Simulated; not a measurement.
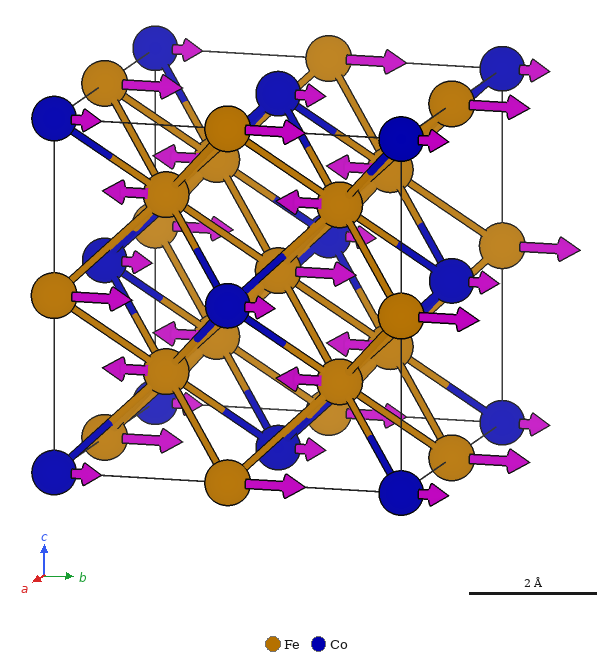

Normal modes of crystalline Fe$_{3}$Co (a generated structure), space group Fm-3m (No. 225), at the zone centre. The optical levels lie at 240 (×6), 277 (×3) cm⁻¹. One mode is drawn. Displacements are drawn as purple arrows; their common scale and sign are arbitrary. Style: ball-and-stick. Shown: the conventional cell (4 times the calculation's cell), slightly off an axis. Lengths and directions refer to the drawn axes.

Computed with DFT PBE, scalar-relativistic, plane waves, PAW. Set-up: plane-wave cutoff 420 eV; k-point mesh 14 × 14 × 14; occupations gaussian; smearing width 0.2 eV; collinear spin.

The frequencies depend somewhat on the k-mesh and the smearing.

To which level does it belong?

The level at 277 cm⁻¹. This is the T₁u mode (triply degenerate; one member of the set is drawn), the highest optical level, infrared-active by symmetry. The Fe (4b) and Co sublattices move against the Fe (8c) sublattice, along b; the kinetic energy is shared as Fe 89 %, Co 11 %. In this calculation the crystal has no gap, so free carriers would screen its infrared response.

The PBE phonon run behind this took 39 min of wall time on 4 threads of AMD EPYC (Zen 3), with a peak memory of 5 GiB. The command was `dft run input.yaml --threads 4 --pin off --max-ram 8192MiB --backend cpu --events-out ev --progress --plain --runs-dir out`. The host was shared, so the time is rough. The program was a development build.
